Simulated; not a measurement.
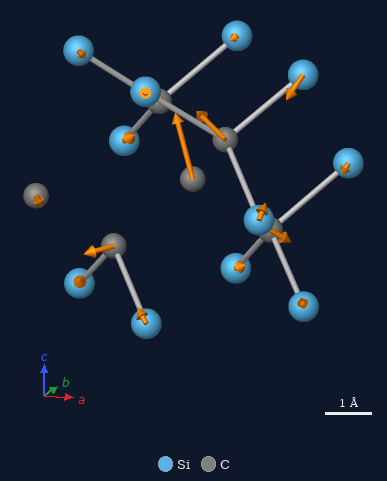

This is a relaxation of solid Si58C6 (a generated structure, set up in P1). The starting structure is drawn; orange arrows show the displacements (the part carried along by the change of the cell is left out), at their true length.

A ball-and-stick model of the atoms within 4.2 Å of the atom that moves most (axes of the cell of the calculation (origin shifted)), seen slightly off an axis.

Computed with an electronic-structure code, DFT, PBEsol, PAW, plane waves. (plane-wave cutoff 420 eV; k-point mesh 1 × 1 × 1; mesh shifted by (0.5, 0.5, 0.5); no spin polarisation; cell relaxed at fixed shape; force threshold 0.03 eV/Å; at most 80 steps)

> Which element moves most?

Carbon: up to 1.51 Å, against 0.70 Å for silicon.

> What did the optimiser do to the structure, and how much energy did it gain?

A C atom moves most relative to the cell: 1.51 Å roughly along [−1 0 3]. Largest moves by element: C 1.51 Å, Si 0.70 Å. Cell: a = b = c 10.527 → 10.609 Å (+0.8 %). Volume +2.3 %. Among the contacts that change: C–Si 3.782 → 2.351 Å, Si–Si 3.740 → 2.699 Å, C–C 2.310 → 1.301 Å, C–Si 2.324 → 3.209 Å. New near contacts form: C–C (2.28 → 1.40 Å), C–C (2.29 → 1.53 Å), C–C (2.31 → 1.30 Å). Bond angles that change, for instance: Si–C–Si 108.9° → 120.0°, Si–C–Si 110.5° → 119.5°, Si–C–Si 110.9° → 119.6°. The space group stays P1 (No. 1). After 23 geometry steps the energy has fallen by 244 meV per atom. The largest force component goes from 2.5 to 0.027 eV/Å. The pressure goes from 4.35 to 0.00 GPa.

Run time: the run behind this (64 atoms in its input) took 1.8 min of wall time on 7 threads of Arm Neoverse V2. The host was shared, and the program was a development build.
